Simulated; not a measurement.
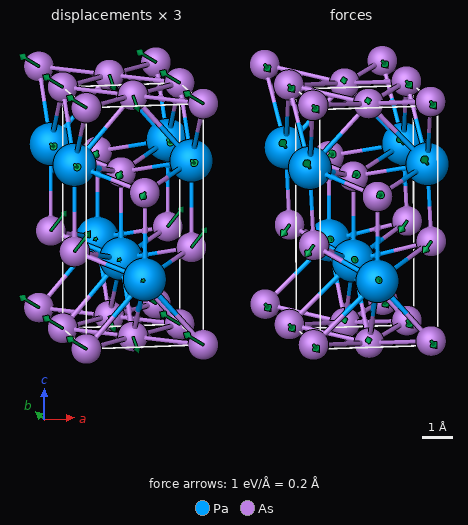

Left: solid PaAs₂ (built on the UAs2 type), with green arrows for the displacements applied to it (without the part that the change of the cell carries along). Right: the displaced structure with the computed forces. Besides, the cell is strained by +0.7 % roughly along [3 −1 0], −0.5 % roughly along [0 2 −1], −1.0 % along [1 2 1] (volume −0.8 %). The picture is a ball-and-stick view of the cell of the calculation, repeated 1 × 2 × 1 with one cell outlined, seen slightly off an axis.

Computed with an electronic-structure code, DFT PBE+U, scalar-relativistic, plane waves, PAW. Set-up: plane-wave cutoff 420 eV; k-point mesh 6 × 6 × 4; occupations gaussian; smearing width 0.05 eV; U Pa 2.0 eV; collinear spin.

> How do the forces relate to the distortion?

Atoms are displaced by up to 0.37 Å (root mean square over those that move 0.25 Å) relative to the cell. No relaxation follows. Near-neighbour distances before and after: As–Pa 3.054 → 2.760 to 3.449 Å, As–As 2.837 → 2.486 to 3.220 Å, As–Pa 2.915 → 2.621 to 3.289 Å, As–Pa 2.963 → 2.668 to 2.915 Å. The space group (tolerance 0.01 Å) goes from P4/nmm (No. 129) to P1 (No. 1). The energy rises by 271 meV per atom. Pressure: 0.0 GPa before, 6.8 GPa after. The principal stresses (compression positive) are 13.5 GPa along [3 2 −1], 4.9 GPa along [1 3 2], 2.0 GPa roughly along [3 −3 1]. The largest force is 3.2 eV/Å, on an As atom. The forces mostly point back along the displacements (cosine −0.87).

Wall time of the runs with 6 atoms in the input: PBE+U fixed-volume relaxation, 30 s; PBE+U single point, 48 s. They ran on 4 threads of Intel Xeon 6975P-C (Granite Rapids). Launch command: `dft run input.yaml --threads 4 --pin off --max-ram 8192MiB --backend cpu --events-out ev --progress --plain --runs-dir out`. This isn't a like-for-like benchmark. The hosts were shared with other jobs. The program was a development build.
